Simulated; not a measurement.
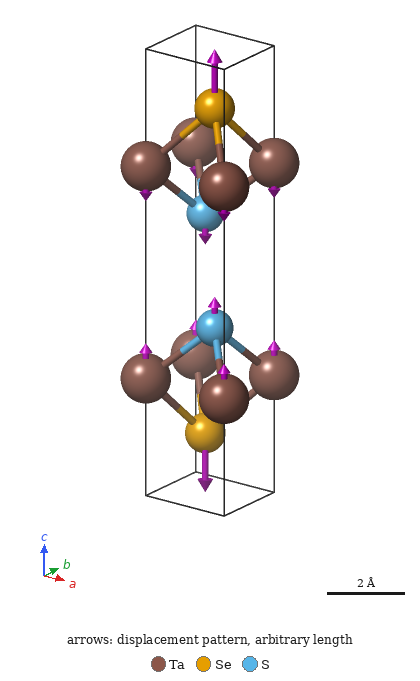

One vibrational mode of crystalline TaSeS (a generated structure) at the zone centre. The purple arrows give the relative displacements of the atoms. A ball-and-stick model of the cell of the calculation, seen slightly off an axis.

These are results of an electronic-structure code, DFT PBE+D3(BJ), scalar-relativistic, plane waves, PAW, not measurements. (plane-wave cutoff 420 eV; k-point mesh 12 × 12 × 4; occupations fermi dirac; smearing width 0.15 eV; no spin polarisation)

The frequencies depend somewhat on the k-mesh and the smearing.

**Describe the mode and give its frequency.**

This is the A₁g mode at 7.58 THz, optical level 8 of 10, counted from below, Raman-active by symmetry. All motion is along c; atoms of one kind move against one another, with no net shift of any sublattice; the kinetic energy is shared as Se 75 %, Ta 21 %, S 4 %.

The PBE+D3(BJ) phonon run behind this took 12 min (wall time) on 4 threads of Arm Neoverse V1, with a peak memory of 3.6 GiB. The host was shared with other jobs. The program was a development build.
